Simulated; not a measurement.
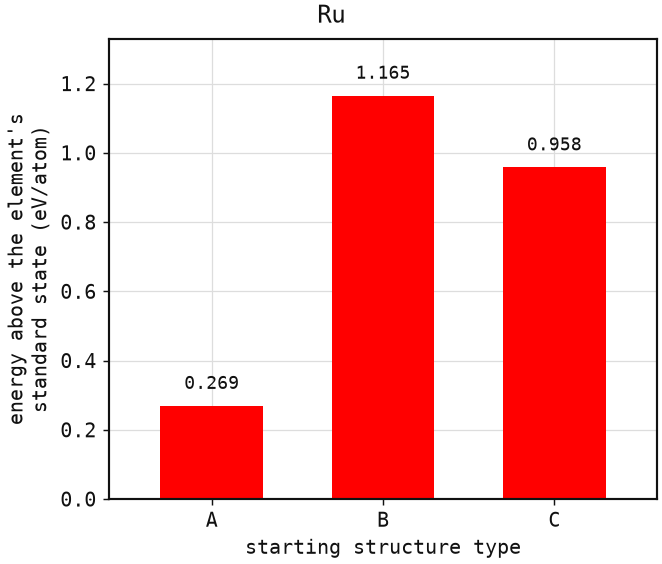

The plot gives the computed energy above the element's standard state of each starting structure type for Ru. The labels are replaced by letters. In alphabetical order the cases are: alpha-boron type; diamond type; omega type.

Calculation: a formula put on the sites of a structure type, uncorrected energy per atom over the elements' standard states (H N O F Cl as gases), plane-wave PAW DFT, cell and atoms relaxed at 0 K and 0 GPa, spin start parallel or as listed, metals to 4 meV/atom. Level: r2SCAN, no spin polarisation.

```
    setting   value
wave cutoff  500 eV
```

The names give the starting types; a cell can relax into another structure.

Q: Which letter stands for which starting structure type?

A: A: omega type (0.269 eV/atom); B: diamond type (1.165 eV/atom); C: alpha-boron type (0.958 eV/atom).

Cost: 3 timed runs behind this (r2SCAN cell relaxation; inputs of 2 to 12 atoms) needed 74 s to 4.2 min of wall time each, on 1 to 4 threads (processor not recorded). The program was a development build.
